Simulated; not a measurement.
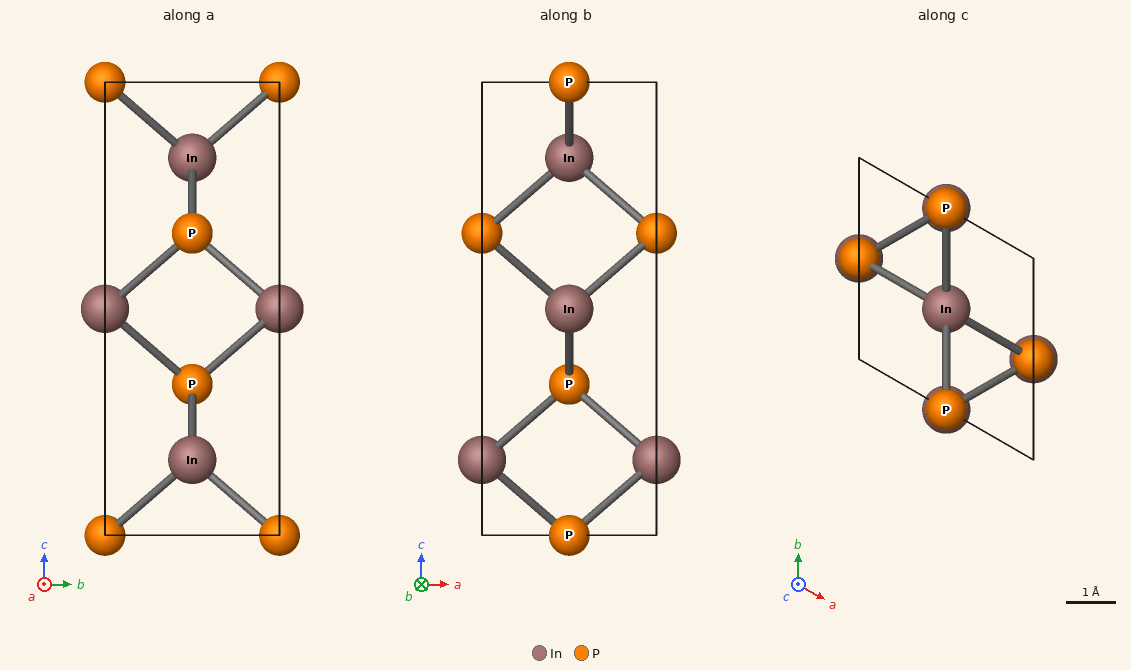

The image is a ball-and-stick drawing of a crystal, viewed along the a axis, along the b axis and along the c axis. Lines trace the edges of the conventional unit cell.

Lattice parameters: a = 4.179 Å, b = 4.179 Å, c = 9.397 Å, α = 90.00°, β = 90.00°, γ = 120.00°. Put a along x and b in the xy plane.

Question: Put the structure into a POSCAR file.

Answer:
```
In P
1.0
     4.179    0.000    0.000
    -2.090    3.620    0.000
     0.000    0.000    9.397
In P
3 3
Direct
  0.0000 0.5000 0.1667
  0.5000 0.5000 0.8333
  0.5000 0.0000 0.5000
  0.5000 0.5000 0.3333
  0.5000 0.0000 0.0000
  0.0000 0.5000 0.6667
```

The model was built from a structure type filled with these elements by a generator (whether the compound takes this form wasn't checked). It is drawn as it came out of a relaxation with DFT PBE, scalar-relativistic, plane waves, PAW.

Time and hardware: the PBE cell relaxation behind this (6 atoms in its input) took 3.4 min of wall time on one thread of Intel Xeon at 2.5 GHz (Skylake/Cascade Lake), with a peak memory of 0.52 GiB. The host was shared, and the program was a development build.
